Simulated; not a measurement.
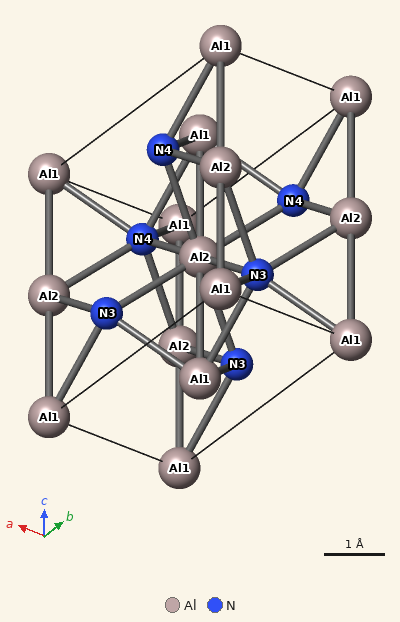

**Figure 1.** The structure as given in the input (ball-and-stick view of the cell 2 times as large as that of the calculation, set on its symmetry axes, seen at an oblique angle; atoms are numbered from 1 in the order of the input).

# Two runs on AlN

System: AlN (4 atoms in the cell).
Method of run A: DFT, PBE, plane waves, PAW, no spin polarisation.

The structure was built on a prototype by a generator. The geometry comes from this level: r2SCAN (a point of a series of strains). Text and figures count atoms from 1; the logs count them from 0 in places.

**Input file, run A**
```yaml
crystal:
  lattice:
    - [2.6946098825, 0.0, 0.0]
    - [-1.3473049412, 2.4533227623, 0.0]
    - [0.0, 0.0, 4.8410108402]
  atoms:
    - { symbol: Al, position: [0.0, 0.0, 0.0] }
    - { symbol: Al, position: [0.0, 0.0, 0.5] }
    - { symbol: "N", position: [0.335483864, 0.670967728, 0.25] }
    - { symbol: "N", position: [0.664516136, 0.329032272, 0.75] }
kpoints:
  mp_grid: { grid: [12, 12, 6] }
  band_path:
    path:
      - [0.0, 0.0, 0.0]
      - [0.5, 0.0, 0.0]
      - [0.3333333333, 0.3333333333, 0.0]
      - [0.0, 0.0, 0.5]
      - [0.5, 0.0, 0.5]
      - [0.3333333333, 0.3333333333, 0.5]
      - [0.0, -0.5, 0.356771]
    npoints: 1
hamiltonian:
  xc: pbe
scf:
  occupations: { method: fermi_dirac, width: 0.02 }
  n_extra_bands: 5
output:
  forces: true
  stress: true
  eigenvalues: true
```

Command:
```bash
dft run input.yaml --threads 4 --pin off --max-ram 3686MiB --backend cpu --events-out ev --progress --plain --runs-dir out
```

Hardware: 4 threads of Arm Neoverse V2, 24 GiB of memory available, shared host.

**Output, shortened to warnings, some set-up lines, iterations and results (run A)**
```
Basis set: ecut = 420 eV, 633 PW (Γ), exchange–correlation on 40×40×72 points (8 copies of the dense FFT grid, shifted against one another)
Symmetry: 8 space group operations
k-points: 172 of 864
Initial density: superposition of atomic densities (neutral atoms: chi_scale 0, normalization atom), corrected by the library's trained network
[...]
SCF iter   1: F=—  HF=-1846.951431 eV  |F-HF|=—  |Δ(HF+E_count)|=         —  Δρ=4.42e-3  dr2=5.10e-3  ethr=1.77e-3  ⟨swp⟩=6.2  Hψ=15234  notcnv=0
SCF iter   2: F=—  HF=-1846.950170 eV  |F-HF|=—  |Δ(HF+E_count)|=   1.26e-3  Δρ=1.36e-3  dr2=3.32e-4  ethr=3.19e-5  ⟨swp⟩=2.8  Hψ=5253  notcnv=0  defer=172
SCF iter   3: F=—  HF=-1846.950201 eV  |F-HF|=—  |Δ(HF+E_count)|=   3.10e-5  Δρ=3.60e-4  dr2=1.37e-5  ethr=2.08e-6  ⟨swp⟩=2.6  Hψ=3544  notcnv=0  defer=172
SCF iter   4: F=—  HF=-1846.950256 eV  |F-HF|=—  |Δ(HF+E_count)|=   5.52e-5  Δρ=1.84e-5  dr2=4.83e-8  ethr=8.58e-8  ⟨swp⟩=2.0  Hψ=3440  notcnv=0  defer=172
SCF iter   5: F=-1846.950256 eV  HF=-1846.950256 eV  |F-HF|=6.48e-10  |Δ(HF+E_count)|=   5.39e-8  Δρ=2.97e-6  dr2=1.79e-9  ethr=3.02e-10  ⟨swp⟩=2.0  Hψ=3368  notcnv=0  …
SCF iter   6: F=-1846.950256 eV  HF=-1846.950256 eV  |F-HF|=1.50e-11  |Δ(HF+E_count)|=  9.62e-11  Δρ=5.40e-7  dr2=4.26e-11  ethr=1.12e-11  ⟨swp⟩=4.7  Hψ=10167  notcnv=0
SCF 1 converged in 6 iterations: F = -1846.950256 eV  dr2 = 4.26e-11
NSCF: frozen V_eff on 7 k-points
SCF converged after 6 iterations
Free energy (F): -1846.950256 eV
Harris-Foulkes:  -1846.950256 eV  (|F-HF|=1.50e-11)
Internal energy: -1846.950256 eV  (E = F + TS)
E sigma→0 (E₀):  -1846.950256 eV
Fermi energy:    14.397573 eV
--- Per-component energies (eV) ---
  E_band       = 82.513851
  E_kinetic    = 329.825658
  E_local      = -332.910666  (includes V_loc(G=0)·N_el)
  E_nonlocal   = 109.757186
  E_hartree    = 121.839514
  E_xc         = -207.505758
  E_vxc        = -221.227205  (∫ρ·V_xc dr)
  E_paw        = -1190.381982  (= ΣΔE_a)
  E_vpaw       = -46.610279  (= ΣTr[D̂ρ^β])
  E_aug_tail   = 0.000200  (compensation charges beyond the density's cutoff)
  E_ewald      = -677.574408
  E_smearing   = -0.000000  (= −TS)
  E_closure    = 0.000000  (closes the sum)
  Σ components = -1846.950256   (vs F -1846.950256, Δ=0.00e0)
--- Forces (eV/Å), atoms counted from 1 ---
  atom   1  Al     0.00000000    -0.00000000     0.00000000
  atom   2  Al    -0.00000000     0.00000000    -0.00000000
  atom   3  N     -0.00000000    -0.04212156     0.00000000
  atom   4  N      0.00000000     0.04212156     0.00000000
  max |Σ_I F_I| component: 6.94e-18 eV/Å
--- Stress (GPa, compression-positive) ---
       41.167481      -0.000000       0.000000
       -0.000000      13.892546       0.000000
        0.000000       0.000000       7.702712
  P = ⅓ Tr σ = 20.9209 GPa (209.209 kbar)
```

For run B the input was changed thus:
```diff
-  xc: pbe
+  xc: r2scan
-  occupations: { method: fermi_dirac, width: 0.02 }
+  occupations: { method: fixed }
+  write_density: true
+  write_potential: true
+  elf: true
+  volumetric_format: npy
```

Predict how the results change.

The total energies belong to different methods, so their difference says nothing on which is more stable or more accurate. The gap on the mesh goes from 4.58 to 5.33 eV. The pressure goes from 20.92 to 14.60 GPa. The largest force goes from 0.042 to 0.003 eV/Å. The functional changes from PBE to r2SCAN. The SCF takes 7 iterations against 6. The default cutoff goes from 420 to 500 eV with the change. The plane waves at Γ go from 633 to 809.

**Output, shortened to warnings, some set-up lines, iterations and results (run B)**
```
Basis set: ecut = 500 eV, 809 PW (Γ), exchange–correlation on 80×96×144 points (64 copies of the dense FFT grid, shifted against one another)
Symmetry: 8 space group operations
k-points: 172 of 864
Initial density: superposition of atomic densities (neutral atoms: chi_scale 0, normalization atom), corrected by the library's trained network
[...]
SCF iter   1: F=—  HF=-1855.180866 eV  |F-HF|=—  |Δ(HF+E_count)|=         —  Δρ=6.34e-3  dr2=8.11e-3  dr2_τ=3.49e-1  ethr=1.77e-3  ⟨swp⟩=5.1  Hψ=12253  notcnv=0  defer=493
SCF iter   2: F=—  HF=-1855.432994 eV  |F-HF|=—  |Δ(HF+E_count)|=   2.52e-1  Δρ=5.41e-3  dr2=5.97e-3  dr2_τ=1.36e-4  ethr=5.07e-5  ⟨swp⟩=3.0  Hψ=5690  notcnv=0  defer=515
SCF iter   3: F=—  HF=-1855.434736 eV  |F-HF|=—  |Δ(HF+E_count)|=   1.74e-3  Δρ=4.18e-3  dr2=5.77e-3  dr2_τ=5.40e-4  ethr=3.73e-5  ⟨swp⟩=2.9  Hψ=4031  notcnv=0  defer=516
SCF iter   4: F=—  HF=-1855.433813 eV  |F-HF|=—  |Δ(HF+E_count)|=   9.23e-4  Δρ=1.69e-3  dr2=9.67e-4  dr2_τ=1.22e-5  ethr=3.61e-5  ⟨swp⟩=3.0  Hψ=3667  notcnv=0  defer=516
SCF iter   5: F=—  HF=-1855.433703 eV  |F-HF|=—  |Δ(HF+E_count)|=   1.10e-4  Δρ=4.45e-4  dr2=6.59e-5  dr2_τ=1.54e-6  ethr=6.04e-6  ⟨swp⟩=2.8  Hψ=3630  notcnv=0  defer=516
SCF iter   6: F=—  HF=-1855.433693 eV  |F-HF|=—  |Δ(HF+E_count)|=   9.49e-6  Δρ=3.57e-5  dr2=3.89e-7  dr2_τ=5.57e-9  ethr=4.12e-7  ⟨swp⟩=2.0  Hψ=3188  notcnv=0  defer=279
SCF iter   7: F=-1855.433693 eV  HF=-1855.433693 eV  |F-HF|=1.74e-9  |Δ(HF+E_count)|=   6.04e-8  Δρ=3.10e-6  dr2=3.06e-9  dr2_τ=1.39e-10  ethr=6.25e-10  ⟨swp⟩=13.1  Hψ=19832  …
SCF 1 converged in 7 iterations: F = -1855.433693 eV  dr2 = 3.06e-9
NSCF: frozen V_eff on 7 k-points
SCF converged after 7 iterations
Free energy (F): -1855.433693 eV
Harris-Foulkes:  -1855.433693 eV  (|F-HF|=1.74e-9)
Internal energy: -1855.433693 eV  (E = F + TS)
E sigma→0 (E₀):  -1855.433693 eV
Fermi energy:    11.933215 eV
--- Per-component energies (eV) ---
  E_band       = 74.765374
  E_kinetic    = 331.985446
  E_local      = -334.434242  (includes V_loc(G=0)·N_el)
  E_nonlocal   = 107.355001
  E_hartree    = 123.876637
  E_xc         = -201.509368
  E_vxc        = -243.732866  (∫ρ·V_xc dr)
  E_paw        = -1204.953449  (= ΣΔE_a)
  E_vpaw       = -47.125926  (= ΣTr[D̂ρ^β])
  E_aug_tail   = 0.000035  (compensation charges beyond the density's cutoff)
  E_vtau       = 12.963557  (kinetic-family band-sum trace: ∫τ·v_τ [+ j·A + Jᵃ·Aᵃ] dr)
  E_ewald      = -677.574408
  E_core_change = -0.179345  (= ΣΔE_core)
  E_smearing   = -0.000000  (= −TS)
  E_closure    = 0.000000  (closes the sum)
  Σ components = -1855.433693   (vs F -1855.433693, Δ=0.00e0)
--- Forces (eV/Å), atoms counted from 1 ---
  atom   1  Al    -0.00000000    -0.00000000    -0.00000000
  atom   2  Al    -0.00000000    -0.00000000     0.00000000
  atom   3  N      0.00000000     0.00332994     0.00000000
  atom   4  N     -0.00000000    -0.00332994     0.00000000
  max |Σ_I F_I| component: 4.93e-32 eV/Å
--- Stress (GPa, compression-positive) ---
       36.433502      -0.000000       0.000000
       -0.000000       7.956984       0.000000
        0.000000       0.000000      -0.603549
  P = ⅓ Tr σ = 14.5956 GPa (145.956 kbar)
```

**The two runs side by side**

```tsv
quantity	run A	run B
outcome	converged	converged
free energy per atom (eV)	−461.7376	−463.8584
gap on the mesh (eV)	4.58	5.33
pressure (GPa)	20.92	14.60
largest force (eV/Å)	0.042	0.003
SCF iterations	6	7
irreducible k-points	172	172
plane waves at Γ	633	809
wall time (shared host)	1.2 s	2.9 s
```
